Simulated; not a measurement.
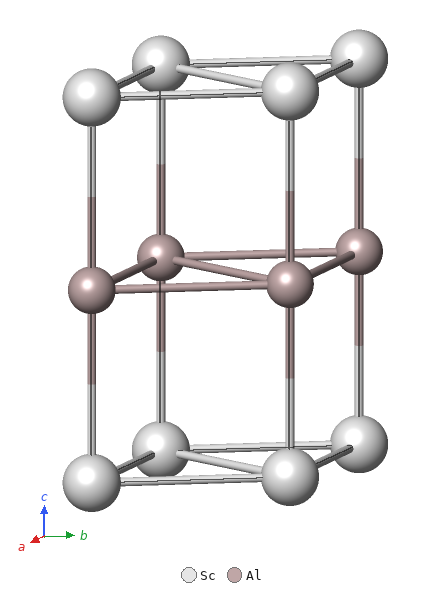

The figure gives a ball-and-stick picture of the atoms, viewed slightly off an axis. Thin lines show the conventional unit cell, with boundary atoms drawn in all their periodic places. Cell: a = 2.99 Å, b = 2.99 Å, c = 5.81 Å, α = 90.00°, β = 90.00°, γ = 120.00°.

The cell started as a random cell made by a generator, so it need not be a real form of the compound. Earlier steps of the study may have refined or changed the cell and positions. The program was used for an electronic-structure calculation on it.

### Caption:

The structure is one of ScAl. It takes space group P6/mmm (No. 191) on a primitive hexagonal lattice. With Z = 1, the cell contains 1 Sc, 1 Al. About every Sc there are six Sc and two Al (about 3.0 Å to Sc, 2.9 Å to Al). The coordination shell of Al holds six Al and two Sc (about 3.0 Å to Al, 2.9 Å to Sc). The bonds build a three-dimensional framework.

The calculation used DFT PBE, scalar-relativistic, plane waves, PAW, with cutoff 420 eV, k-point mesh 24×24×10, Gaussian smearing of 0.1 eV, no spin polarisation.

### Does it come out as a metal, or with a gap?

No gap: in this calculation bands cross the Fermi level.

### What does a Bader analysis give?

Sc +0.39 e; Al -0.39 e.

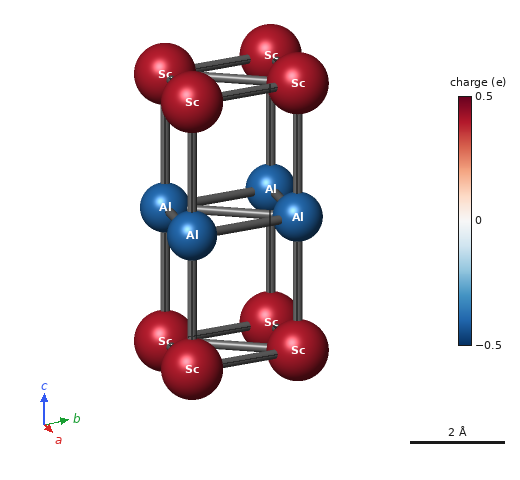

The atoms coloured by those charges. The run's cell of 2 atoms is drawn.

### Does the calculation find this structure at rest?

Yes. All forces vanish to within 0.01 eV/Å. The pressure is 0.0 GPa, close to zero.

The PBE single point behind this (2 atoms in its input) took 25 s on one thread of Arm Neoverse V2, with a peak memory of 0.5 GiB. Command: `dft run input.yaml --threads 1 --pin off --max-ram 2560MiB --backend cpu --events-out ev --progress --plain --runs-dir out`. The host was shared, so the time is rough. The program was a development build.
